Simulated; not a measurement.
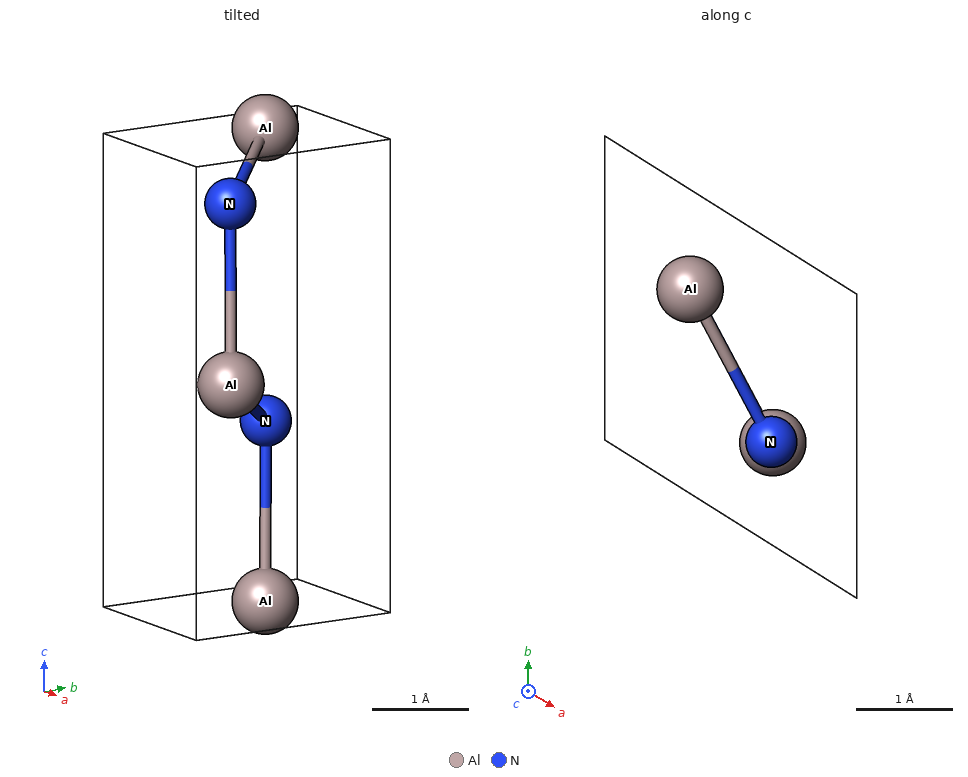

Ball-and-stick drawing of the structure, looking slightly off an axis and along the c axis. The unit cell is outlined; an atom on or near a face, edge or corner is repeated at each equivalent position.

AlN, a = 3.108 Å, b = 3.174 Å, c = 4.979 Å, α = 90.00°, β = 90.00°, γ = 122.13°. Strictly the space group is P2_1 (No. 4, within 0.01 Å). It is a distorted form of a primitive hexagonal structure, space group P6_3mc (No. 186) within 0.25 Å: wurtzite. The model was built from a structure type filled with these elements by a generator (whether the compound takes this form wasn't checked). The cell was then strained or its atoms displaced on purpose. The program was used for an electronic-structure calculation on it.

This one geometry was computed with an electronic-structure code (DFT, plane waves, PAW) at three levels of theory: PBE, HSE06 and r2SCAN. It was relaxed with r2SCAN and then strained.

**Which level gives the highest pressure at this volume, and what does that say about its equilibrium volume?**

Highest: PBE (4.7 GPa), which points to the largest equilibrium volume. Lowest, with the smallest volume: HSE06 (-0.6 GPa). Levels within 0.5 GPa of each other can't be told apart.

**How does the band gap change with the level of theory?**

PBE: a gap of 4.21 eV, direct; r2SCAN: a gap of 4.86 eV, direct; HSE06: a gap of 5.58 eV, direct.

**Collect the results in a table.**

| level | cutoff (eV) | k-mesh of the run's cell | gap (eV) | pressure (GPa) |
| --- | --- | --- | --- | --- |
| PBE | 420 | 12×12×6 | 4.21 | 4.7 |
| HSE06 | 420 | 6×6×4 | 5.58 | -0.6 |
| r2SCAN | 500 | 12×12×6 | 4.86 | 0.0 |

Gaps are taken on the k-mesh or band path of each run.

Wall-clock times with 4 atoms in the input: PBE single point, 17 s; r2SCAN single point, 47 s; HSE06 single point, 88 s. They ran on 2 threads of Arm Neoverse N1. Launch command: `dft run input.yaml --threads 2 --pin off --max-ram 2211MiB --backend cpu --events-out ev --progress --plain --runs-dir out`. This isn't a like-for-like benchmark. The hosts were shared with other jobs. The program was a development build.
